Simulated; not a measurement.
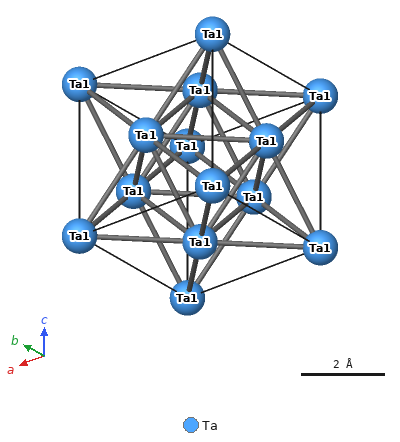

Fig. 1: The structure (ball-and-stick view of the cell 4 times as large as that of the calculation, set on its symmetry axes, seen at an oblique angle; atoms are numbered from 1 in the order of the input). Near neighbours in the crystal (not all of them lie inside the picture): Ta has 12 Ta at 2.95 Å.

# Two runs on Ta

System: Ta (Fm-3m, 1 atom in the cell).
Method of run 1: DFT PBE, scalar-relativistic, plane waves, PAW, no spin polarisation.

The structure was made by a generator; it need not be a known phase. Text and figures count atoms from 1; the logs count them from 0 in places.

### Input, run 1
```yaml
crystal:
  lattice:
    - [0.0, 2.0851675935, 2.0851675935]
    - [2.0851675935, 0.0, 2.0851675935]
    - [2.0851675935, 2.0851675935, 0.0]
  atoms:
    - { symbol: Ta, position: [0.0, 0.0, 0.0] }
basis:
  ecutwfc: 600
  ecutrho_ratio: 5
kpoints:
  mp_grid: { grid: [8, 8, 8] }
hamiltonian:
  xc: pbe
scf:
  occupations: { method: gaussian, width: 0.05 }
output:
  forces: true
  stress: true
  eigenvalues: true
```

Hardware: 4 threads of an Arm (aarch64) CPU, shared host.

### Output, shortened to warnings, some set-up lines, iterations and results (run 1)
```
Basis set: ecut = 600 eV, 609 PW (Γ), exchange–correlation on 54×54×54 points (8 copies of the dense FFT grid, shifted against one another)
Symmetry: 48 space group operations
k-points: 29 of 512
Initial density: superposition of atomic densities (neutral atoms: chi_scale 0, normalization atom), corrected by the library's trained network
[...]
SCF iter   1: F=—  HF=-9931.974962 eV  |F-HF|=—  |Δ(HF+E_count)|=         —  Δρ=4.14e-3  dr2=1.58e-3  ethr=1.77e-3  ⟨swp⟩=6.0  Hψ=1884  notcnv=0
SCF iter   2: F=—  HF=-9931.974968 eV  |F-HF|=—  |Δ(HF+E_count)|=   5.95e-6  Δρ=2.12e-3  dr2=3.62e-4  ethr=1.22e-5  ⟨swp⟩=2.0  Hψ=624  notcnv=0
SCF iter   3: F=—  HF=-9931.975069 eV  |F-HF|=—  |Δ(HF+E_count)|=   1.01e-4  Δρ=1.84e-4  dr2=3.55e-6  ethr=2.79e-6  ⟨swp⟩=1.0  Hψ=304  notcnv=0
SCF iter   4: F=—  HF=-9931.975066 eV  |F-HF|=—  |Δ(HF+E_count)|=   3.38e-6  Δρ=5.84e-5  dr2=1.41e-7  ethr=2.73e-8  ⟨swp⟩=2.0  Hψ=459  notcnv=0
SCF iter   5: F=-9931.975066 eV  HF=-9931.975066 eV  |F-HF|=5.96e-9  |Δ(HF+E_count)|=   2.51e-8  Δρ=1.04e-5  dr2=5.18e-9  ethr=1.09e-9  ⟨swp⟩=2.0  Hψ=487  notcnv=0
SCF iter   6: F=-9931.975066 eV  HF=-9931.975066 eV  |F-HF|=1.49e-10  |Δ(HF+E_count)|=   6.54e-9  Δρ=2.16e-6  dr2=3.03e-10  ethr=3.98e-11  ⟨swp⟩=2.9  Hψ=1178  notcnv=0
SCF 1 converged in 6 iterations: F = -9931.975066 eV  dr2 = 3.03e-10
SCF converged after 6 iterations
Free energy (F): -9931.975066 eV
Harris-Foulkes:  -9931.975066 eV  (|F-HF|=1.49e-10)
Internal energy: -9931.972215 eV  (E = F + TS)
E sigma→0 (E₀):  -9931.973641 eV
Entropy (-TS):   -0.002851 eV (-2.851 meV/atom)
Fermi energy:    18.854058 eV
--- Per-component energies (eV) ---
  E_band       = -105.182417
  E_kinetic    = 366.189528
  E_local      = -550.752553  (includes V_loc(G=0)·N_el)
  E_nonlocal   = 14.475165
  E_hartree    = 190.923705
  E_xc         = -218.561954
  E_vxc        = -204.163010  (∫ρ·V_xc dr)
  E_paw        = -8396.530416  (= ΣΔE_a)
  E_vpaw       = -112.778900  (= ΣTr[D̂ρ^β])
  E_aug_tail   = 0.000002  (compensation charges beyond the density's cutoff)
  E_ewald      = -1337.715693
  E_smearing   = -0.002851  (= −TS)
  E_closure    = 0.000000  (closes the sum)
  Σ components = -9931.975066   (vs F -9931.975066, Δ=0.00e0)
--- Forces (eV/Å), atoms counted from 1 ---
  atom   1  Ta     0.00000000     0.00000000     0.00000000
  max |Σ_I F_I| component: 1.07e-31 eV/Å
--- Stress (GPa, compression-positive) ---
        9.069663       0.000000      -0.000000
       -0.000000       9.069663       0.000000
       -0.000000      -0.000000       9.069663
  P = ⅓ Tr σ = 9.0697 GPa (90.697 kbar)
```

The input of run 2 differs as follows (lines with − go, lines with + come):
```diff
-    - [0.0, 2.0851675935, 2.0851675935]
-    - [2.0851675935, 0.0, 2.0851675935]
-    - [2.0851675935, 2.0851675935, 0.0]
+    - [0.0, 2.1263740686, 2.1263740686]
+    - [2.1263740686, 0.0, 2.1263740686]
+    - [2.1263740686, 2.1263740686, 0.0]
```

How does run 2 compare with run 1?

With the same functional and potentials, run 2 lies 20.6 meV per atom lower. The pressure goes from 9.07 to −2.55 GPa. The volume per atom goes from 18.13 to 19.23 Å³. The cell is scaled evenly with the atoms at fixed fractional positions, so −ΔP/Δ ln V estimates the bulk modulus midway between the two volumes: about 200 GPa. The number of SCF iterations is the same. The plane waves at Γ go from 609 to 645.

### Output, shortened to warnings, some set-up lines, iterations and results (run 2)
```
Basis set: ecut = 600 eV, 645 PW (Γ), exchange–correlation on 54×54×54 points (8 copies of the dense FFT grid, shifted against one another)
Symmetry: 48 space group operations
k-points: 29 of 512
Initial density: superposition of atomic densities (neutral atoms: chi_scale 0, normalization atom), corrected by the library's trained network
[...]
SCF iter   1: F=—  HF=-9931.995721 eV  |F-HF|=—  |Δ(HF+E_count)|=         —  Δρ=4.52e-3  dr2=2.38e-3  ethr=1.77e-3  ⟨swp⟩=6.0  Hψ=1913  notcnv=0
SCF iter   2: F=—  HF=-9931.995546 eV  |F-HF|=—  |Δ(HF+E_count)|=   1.75e-4  Δρ=2.25e-3  dr2=4.36e-4  ethr=1.83e-5  ⟨swp⟩=2.1  Hψ=644  notcnv=0
SCF iter   3: F=—  HF=-9931.995652 eV  |F-HF|=—  |Δ(HF+E_count)|=   1.06e-4  Δρ=2.67e-4  dr2=7.01e-6  ethr=3.36e-6  ⟨swp⟩=1.0  Hψ=304  notcnv=0
SCF iter   4: F=—  HF=-9931.995655 eV  |F-HF|=—  |Δ(HF+E_count)|=   2.73e-6  Δρ=5.26e-5  dr2=1.20e-7  ethr=5.39e-8  ⟨swp⟩=2.7  Hψ=453  notcnv=0
SCF iter   5: F=-9931.995655 eV  HF=-9931.995655 eV  |F-HF|=6.46e-10  |Δ(HF+E_count)|=   7.93e-8  Δρ=6.33e-6  dr2=3.45e-9  ethr=9.24e-10  ⟨swp⟩=2.3  Hψ=479  notcnv=0
SCF iter   6: F=-9931.995655 eV  HF=-9931.995655 eV  |F-HF|=1.87e-10  |Δ(HF+E_count)|=  1.76e-10  Δρ=2.07e-6  dr2=3.25e-10  ethr=2.65e-11  ⟨swp⟩=3.4  Hψ=1121  notcnv=0
SCF 1 converged in 6 iterations: F = -9931.995655 eV  dr2 = 3.25e-10
SCF converged after 6 iterations
Free energy (F): -9931.995655 eV
Harris-Foulkes:  -9931.995655 eV  (|F-HF|=1.87e-10)
Internal energy: -9931.991217 eV  (E = F + TS)
E sigma→0 (E₀):  -9931.993436 eV
Entropy (-TS):   -0.004438 eV (-4.438 meV/atom)
Fermi energy:    17.651752 eV
--- Per-component energies (eV) ---
  E_band       = -121.682525
  E_kinetic    = 363.926129
  E_local      = -584.016508  (includes V_loc(G=0)·N_el)
  E_nonlocal   = 13.814179
  E_hartree    = 200.012580
  E_xc         = -217.780869
  E_vxc        = -203.120029  (∫ρ·V_xc dr)
  E_paw        = -8396.154297  (= ΣΔE_a)
  E_vpaw       = -112.311265  (= ΣTr[D̂ρ^β])
  E_aug_tail   = 0.000002  (compensation charges beyond the density's cutoff)
  E_ewald      = -1311.792432
  E_smearing   = -0.004438  (= −TS)
  E_closure    = 0.000000  (closes the sum)
  Σ components = -9931.995655   (vs F -9931.995655, Δ=0.00e0)
--- Forces (eV/Å), atoms counted from 1 ---
  atom   1  Ta    -0.00000000     0.00000000    -0.00000000
  max |Σ_I F_I| component: 1.85e-32 eV/Å
--- Stress (GPa, compression-positive) ---
       -2.549203       0.000000      -0.000000
        0.000000      -2.549203       0.000000
       -0.000000       0.000000      -2.549203
  P = ⅓ Tr σ = -2.5492 GPa (-25.492 kbar)
```

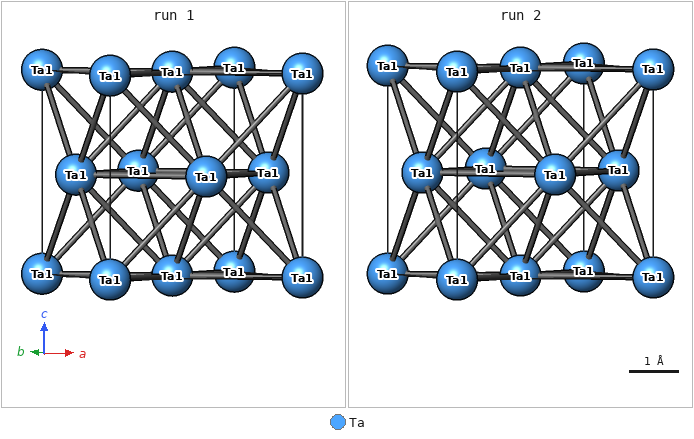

Fig. 2: The two input geometries at one scale (ball-and-stick view of the cell 4 times as large as that of the calculation, set on its symmetry axes, seen at an oblique angle). The atoms keep their places relative to the cell (all moves are under 0.005 Å). The drawn cell changes as follows: a = b = c 4.170 → 4.253 Å (+2.0 %); the volume changes by +6.0 %. Among the contacts that change: Ta1–Ta1 2.949 → 3.007 Å.

### The two runs side by side

| quantity | run 1 | run 2 |
| --- | --- | --- |
| outcome | converged | converged |
| free energy per atom (eV) | −9931.9751 | −9931.9957 |
| energy per atom, smearing taken to zero (eV) | −9931.9736 | −9931.9934 |
| gap on the mesh (eV) | 0.00 | 0.00 |
| pressure (GPa) | 9.07 | −2.55 |
| volume per atom (Å³) | 18.13 | 19.23 |
| largest force (eV/Å) | 0.000 | 0.000 |
| SCF iterations | 6 | 6 |
| irreducible k-points | 29 | 29 |
| plane waves at Γ | 609 | 645 |

For both runs: Spin–orbit coupling is left out, which matters for Ta. For run 1: The cell is under a pressure of 9.1 GPa at this level, so it is not at its volume of zero pressure.

Of two timed runs behind this (PBE single point), the shorter needed 0.35 s of wall time and the longer 0.36 s, on 4 threads (processor not recorded). The program was a development build.
